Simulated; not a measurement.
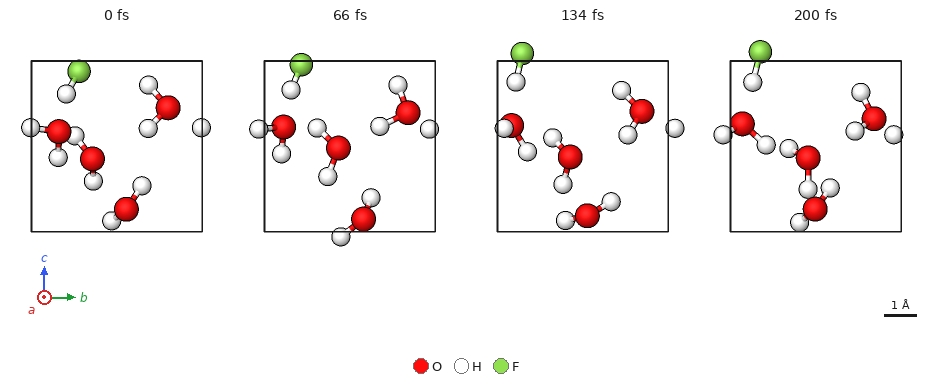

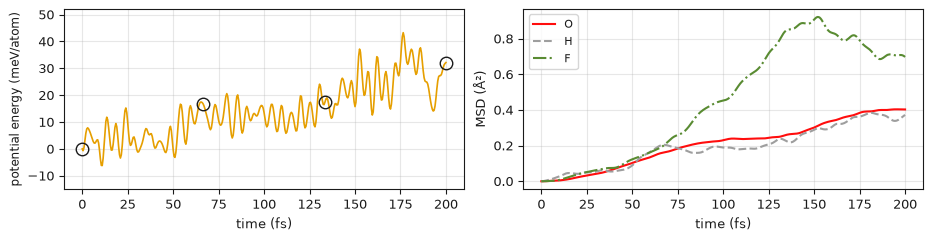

A Born-Oppenheimer molecular dynamics run of a periodic cell with 4 H2O + 1 HF at 0.993 g/cm³, 200 fs long. It starts from the last geometry of an earlier run, with fresh velocities. Frames and the history of the run. The picture is a ball-and-stick view of the simulation cell, seen along the a axis.

All numbers below come from DFT PBE, scalar-relativistic, plane waves, PAW. Settings: plane-wave cutoff 420 eV; k-point mesh 1 × 1 × 1; Fermi-Dirac smearing 0.05 eV; low-accuracy preset; Nosé-Hoover thermostat (NVT); set temperature 350 K; time step 0.5 fs; thermostat time 100.0 fs.

Input file:
```yaml
accuracy: low
crystal:
  lattice:
    - [5.360108, 0.0, 0.0]
    - [0.0, 5.360108, 0.0]
    - [0.0, 0.0, 5.360108]
  atoms:
    - { symbol: O, position: [0.29943696, 0.35729885, 0.42600805] }
    - { symbol: H, position: [0.17217067, 0.36243899, 0.29598244] }
    - { symbol: H, position: [0.24064096, 0.25439047, 0.56125974] }
    - { symbol: O, position: [0.81980035, 0.16090441, 0.58616548] }
    - { symbol: H, position: [0.70919646, 0.15659686, 0.43445811] }
    - { symbol: H, position: [0.89738795, -0.00465073, 0.6089598] }
    - { symbol: O, position: [0.12652916, 0.80062623, 0.72560641] }
    - { symbol: H, position: [0.17671085, 0.68398537, 0.60475474] }
    - { symbol: H, position: [0.06088514, 0.68597635, 0.85870319] }
    - { symbol: O, position: [0.89041306, 0.55600354, 0.13112816] }
    - { symbol: H, position: [0.73707555, 0.4699306, 0.06326097] }
    - { symbol: H, position: [0.81238689, 0.64692137, 0.26863072] }
    - { symbol: F, position: [0.53929273, 0.27894286, 0.93910879] }
    - { symbol: H, position: [0.66033235, 0.20433143, 0.80664911] }
basis:
  ecutwfc: 420.0
kpoints:
  mp_grid: { grid: [1, 1, 1] }
hamiltonian:
  xc: pbe
scf:
  occupations: { method: fermi_dirac, width: 0.05 }
  lower_state_search: "off"
md:
  timestep: 0.5
  n_steps: 400
  ensemble: nvt_nose_hoover
  temperature: 350.0
  initial_velocities: maxwell_boltzmann
  seed: 277906
  nose_hoover: { tau: 100.0, chain_length: 3 }
```

Launched with:
```bash
dft run input.yaml --threads 1 --pin off --max-ram 3072MiB --backend cpu --events-out ev --progress --plain --runs-dir out
```

Question: What happens in this trajectory?

Answer: Root-mean-square distances from the starting positions over the second half, with the common drift of all atoms taken out: F 0.86 Å, O 0.56 Å, H 0.53 Å. The heavy atoms stay within a fraction of a molecule's size of their starting places; so short a run doesn't tell a liquid from a solid. The mean temperature in the second half is 303 K (standard deviation 50 K). The potential energy still changes at the end, so equilibrium isn't shown. The potential energy in the second half lies on average 21.0 meV per atom above the first frame. The conserved quantity stays between −0.088 and 0.41 meV per atom of its start. A straight-line fit has a slope that amounts to +0.13 meV per atom over 200 fs (0.4 % of the mean kinetic energy), and the ripple about it is 1.6 % of the kinetic energy's fluctuation. With a drift under 2 % and a ripple under 7 %, the integration is accurate.

Limits of the set-up: the program's low-accuracy preset was used; the periodic images lie only 5.4 Å apart, so the values are limited by the cell's size.

Cost: 3.3 min on 1 thread of Arm Neoverse V1 (shared host), peak memory 0.28 GiB.
